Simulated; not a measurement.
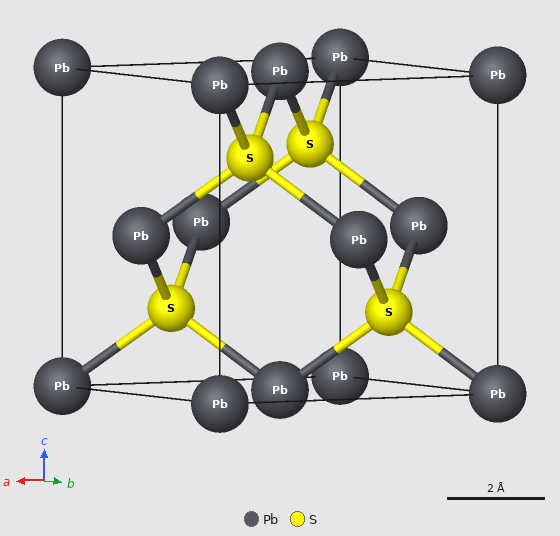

This is solid PbS (built on the zincblende type). The picture is a ball-and-stick view of the conventional cell (4 times the calculation's cell), seen from a free direction. Lengths and directions refer to the drawn axes.

The calculation used DFT PBE, scalar-relativistic, plane waves, PAW. Set-up: plane-wave cutoff 420 eV; k-point mesh 10 × 10 × 10; occupations gaussian; smearing width 0.05 eV; no spin polarisation.

The variant: All lengths are scaled by −1.9 % (volume −5.5 %), the atoms keeping their fractional coordinates. No relaxation follows.

### Predict the response.

Near-neighbour distances before and after: Pb–S 2.879 → 2.825 Å. The space group stays F-43m (No. 216). Energy change: +13.4 meV per atom. Pressure: 0.0 GPa before, 2.2 GPa after. All forces vanish by symmetry. The gap on the k-mesh: 0.89 eV before, 0.75 eV after.

The changed structure in the same view:

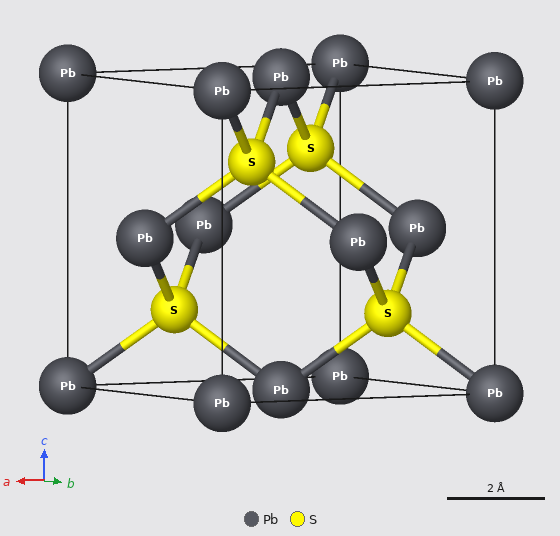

Wall-clock times with 2 atoms in the input: PBE single point, 2.9 s; PBE elastic-constant run, 83 s. They ran on 2 threads of Arm Neoverse V1. This isn't a like-for-like benchmark. The hosts were shared with other jobs. The program was a development build.
